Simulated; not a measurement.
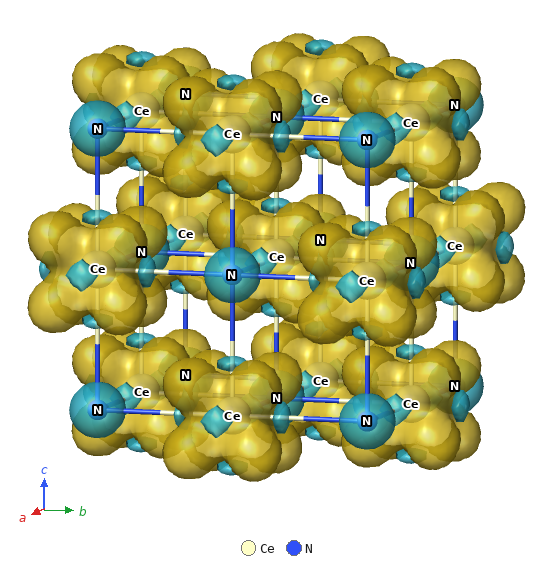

*CeN. Isosurfaces of the spin density at +0.015 (yellow) and −0.015 e/Å³ (cyan), seen slightly off an axis. Sticks mark near contacts.*

Space group Fm-3m; started from the rocksalt prototype; computed pressure about 24 GPa in this cell; the SCF solution may not be the lowest one; Hubbard U of 6 eV on Ce f only; spin-polarised.

Level of theory: DFT PBE+U, scalar-relativistic, plane waves, PAW.

```xyz
8
Lattice="5.0110 0.0000 0.0000 0.0000 5.0110 0.0000 0.0000 0.0000 5.0110" Properties=species:S:1:pos:R:3 pbc="T T T"
Ce    2.5055    0.0000    0.0000
Ce    0.0000    2.5055    0.0000
Ce    0.0000    0.0000    2.5055
Ce    2.5055    2.5055    2.5055
N     0.0000    0.0000    0.0000
N     2.5055    2.5055    0.0000
N     2.5055    0.0000    2.5055
N     0.0000    2.5055    2.5055
```

> Which atoms carry the moments, and with what signs?

The spin density sits on Ce: +0.9 μB (×4) in one cell of 8 atoms: parallel moments, as they must be, since the calculation's own cell holds one magnetic site. The cell of the calculation (2 atoms) carries 1.0 μB of net spin moment.

Cost: the PBE+U single point behind this (2 atoms in its input) took 4.3 s (wall time) on 4 threads of Arm Neoverse V1, with a peak memory of 0.5 GiB. Command: `dft run input.yaml --threads 4 --pin off --max-ram 9216MiB --backend cpu --events-out ev --progress --plain --runs-dir out`. The host was shared, and the program was a development build.
